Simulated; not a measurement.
System: EuO, space group Fm-3m (No. 225) (cell built by us, not taken from a database).

The given structure:
```
Eu O
1.0
     0.00000    2.48384    2.48384
     2.48384    0.00000    2.48384
     2.48384    2.48384    0.00000
Eu O
1 1
Direct
  0.50000 0.50000 0.50000
  0.00000 0.00000 0.00000
```

Calculation: plane-wave density functional theory, PAW datasets, Gaussian smearing 0.05 eV: equation of state, the given cell scaled in volume with shape and atoms relaxed at each volume (as far as symmetry leaves them free); third-order Birch-Murnaghan fit. Level: PBEsol, collinear spin. The state reached is ferromagnetic.

```
     setting     value
     PAW set    soft_2
 wave cutoff    420 eV
      k mesh  10×10×10
symmetry use  detected
```

V(given) is 15.32 Å³/atom.

Describe the result: the energy above the given cell, pressure and largest site moment against V/V(given). The V/V(given) takes the values 0.96, 0.98, 1.00, 1.02, 1.04.

A third-order Birch–Murnaghan fit gives V0 = 15.33 Å³/atom, B0 = 111 GPa and B′ = 3.9. The energy above the given cell is 9.24 meV/atom at V/V(given) 0.96 and 7.94 meV/atom at 1.04; the lowest computed point is at V/V(given) 1.00 (0.00 meV/atom). The pressure falls from 4.788 GPa at V/V(given) 0.96 to −4.021 GPa at 1.04, and changes sign near 1.00. The largest site moment rises from 6.470 μB at V/V(given) 0.96 to 6.552 μB at 1.04.

| V/V(given) | energy above the given cell (meV/atom) | pressure (GPa) | largest site moment (μB) |
| --- | --- | --- | --- |
| 0.96 | 9.24 | 4.788 | 6.470 |
| 0.98 | 2.30 | 2.357 | 6.499 |
| 1.00 | 0.00 | −0.004 | 6.519 |
| 1.02 | 2.07 | −2.104 | 6.537 |
| 1.04 | 7.94 | −4.021 | 6.552 |

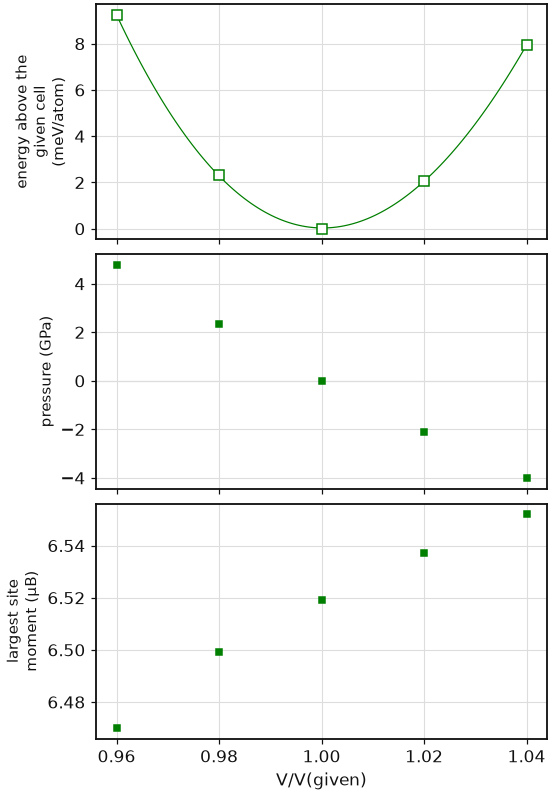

Timing: 5 of the runs behind this (inputs of 2 atoms) took 2.7 to 4.3 s of wall time each (median 3.1 s), on 4 threads (processor not recorded). Launch command: `dft run input.yaml --threads 4 --pin off --max-ram 4096MiB --backend cpu --events-out ev --progress --plain --runs-dir out`. The program was a development build.
